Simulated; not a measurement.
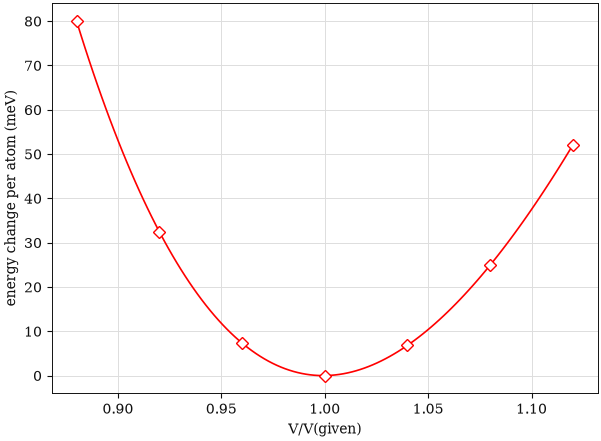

The picture above shows the energy change per atom against V/V(given).

Calculation: plane-wave DFT, scalar-relativistic PAW made under PBE with cores redone for the functional, no dispersion; the given relaxed cell is scaled uniformly, energy at zero smearing counts from the unscaled cell, pressure at the given Fermi-Dirac smearing is positive in compression. Level: BLYP, no spin polarisation.

**For which of these solids was it computed?**
A. K, Fm-3m (No. 225), 75.9 Å³/atom
B. Si, P6_3/mmc (No. 194), 16.5 Å³/atom
C. Bi, P6_3/mmc (No. 194), 34.3 Å³/atom

C, Bi: energy change per atom from 0.00 meV to 80.00 meV, V0 34.26 Å³/atom, B0 41.3 GPa. The others give: K, energy change per atom from 0.00 meV to 12.96 meV, V0 75.86 Å³/atom, B0 3.12 GPa; Si, energy change per atom from 0.00 meV to 50.31 meV, V0 16.51 Å³/atom, B0 52.1 GPa.

Cost: 21 timed runs behind this (BLYP equation of state) took 0.79 to 3 s of wall time each (median 1.2 s), on 2 threads (processor not recorded). The program was a development build.
